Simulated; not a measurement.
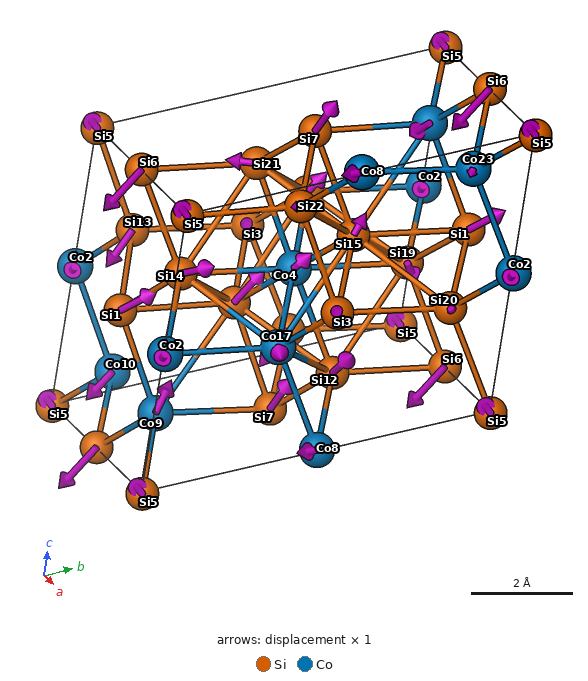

A relaxation of crystalline CoSi₂ (a generated structure, set up in P1) (coarse preliminary run). The starting structure is drawn; purple arrows show the displacements (the part carried along by the change of the cell is left out), at their true length.

Style: ball-and-stick. Shown: the cell of the calculation, reduced to other axes, slightly off an axis. Lengths and directions refer to the drawn axes.

Case: Co and Si exchanged on 5 pairs of sites drawn at random in a supercell of the crystal.

Level of theory: DFT PBE, scalar-relativistic, plane waves, PAW. Set-up: plane-wave cutoff 420 eV; k-point mesh 2 × 2 × 2; occupations gaussian; smearing width 0.1 eV; mesh shifted by (0.5, 0.5, 0.5); collinear spin; cell and atoms relaxed; force threshold 0.04 eV/Å; at most 50 steps.

**Atoms of which element are displaced furthest, and by how much?**

Silicon: up to 1.28 Å, against 0.87 Å for cobalt.

**Describe the change and its energy.**

The largest move relative to the cell is that of a Si atom, 1.28 Å along [0 −1 −1]. By element the largest moves are Si 1.28 Å, Co 0.87 Å. The drawn cell changes as follows: a 7.580 → 7.037 Å (−7.2 %), b = c 7.580 → 8.637 Å (+13.9 %), α 60.0° → 50.3°, β 60.0° → 56.8°, γ 60.0° → 56.8°; the volume changes by +4.4 %. Among the contacts that change: Co–Si 2.306 → 4.124 Å, Si–Si 2.302 → 4.011 Å, Si–Si 2.325 → 4.011 Å, Co–Si 2.621 → 4.090 Å. Near contacts open, among them: Co–Si (2.31 → 4.12 Å), Si–Si (2.25 → 3.16 Å). Bond angles that change, for instance: Si–Si–Si 177.9° → 102.3°, Si–Si–Si 176.8° → 102.3°, Co–Si–Co 178.9° → 111.9°. The space group (tolerance 0.01 Å) goes from P1 (No. 1) to Cm (No. 8). After 22 accepted moves (26 points after the start) the energy has fallen by 280 meV per atom. The largest force component goes from 1.7 to 0.024 eV/Å. Pressure: 10.86 GPa at the start and −0.02 GPa at the end. The line search rejected the trial steps at points 11, 19 of the run, counted from 0. At 2 points the geometry stayed and the basis and grid were re-selected for the new cell (energy shift of 16.5 meV per atom at most each time). The program noted that the starting moments weren't kept. The run may lie on a higher electronic state than the lowest, so the end point isn't shown to be the ground-state structure. Cost: 10 min on 4 threads of Intel(R) Xeon(R) 6975P-C (Granite Rapids), on a shared host, peak memory 1.8 GiB.
